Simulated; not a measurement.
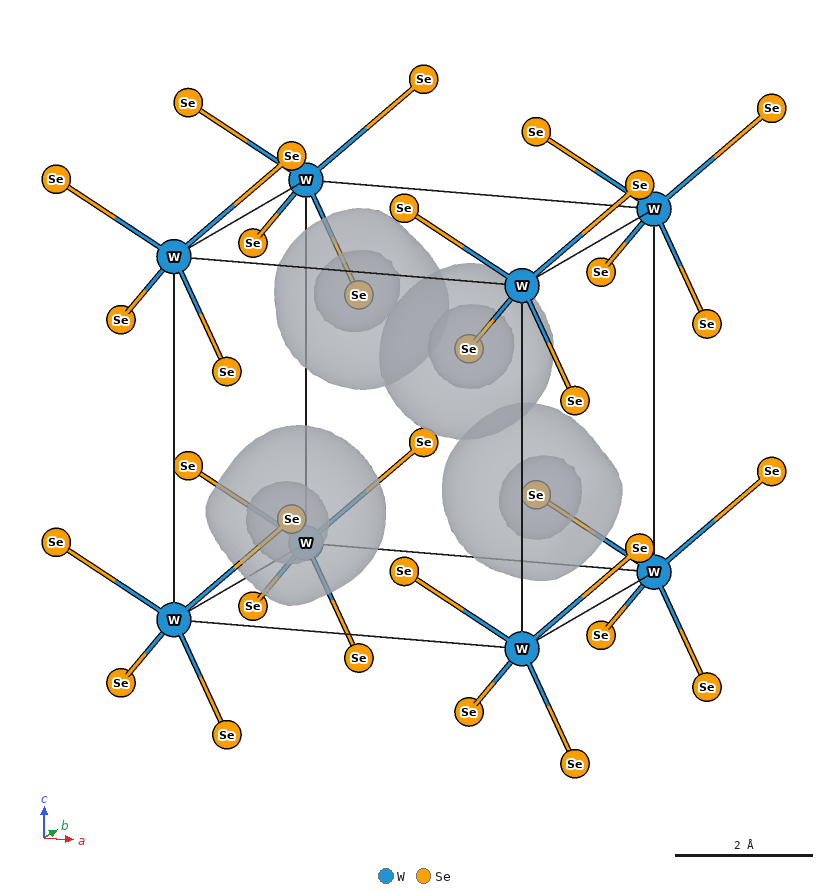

Figure. WSe4. Isosurface of the ELF at 0.7 (grey), seen slightly off an axis. Only the valence region is drawn (cores and ρ < 0.01 e/Å³ removed). Sticks mark near contacts.

Space group P-43m; a structure generated by program, which may or may not match a known phase.

All numbers below come from an electronic-structure code, DFT PBE, scalar-relativistic, plane waves, PAW.

Core electrons are frozen (PAW), and the valence fields are smoothed inside the atomic spheres.

Describe the localisation domains.

Answer. The ELF exceeds this value in four regions wrapped around Se (the valence shell of each), counted in one cell of 5 atoms. Regions shared between cells count once. Along the contacts the grid gives the following. W–Se (2.32 Å): the ELF is about 0.55 at the midpoint.

Does the calculation make it a metal, or give it a gap?

Answer. It has no gap at the Fermi level in this calculation; for some compounds with open d or f shells that is a failure of the functional, or of the magnetic order tried, and not a property.

Run time: the PBE cell relaxation behind this (5 atoms in its input) needed 99 s on one thread of Intel Xeon Platinum 8375C (Ice Lake), with a peak memory of 0.56 GiB. Command: `dft run input.yaml --threads 1 --pin off --max-ram 2560MiB --backend cpu --events-out ev --progress --plain --runs-dir out`. The host was shared, and the program was a development build.
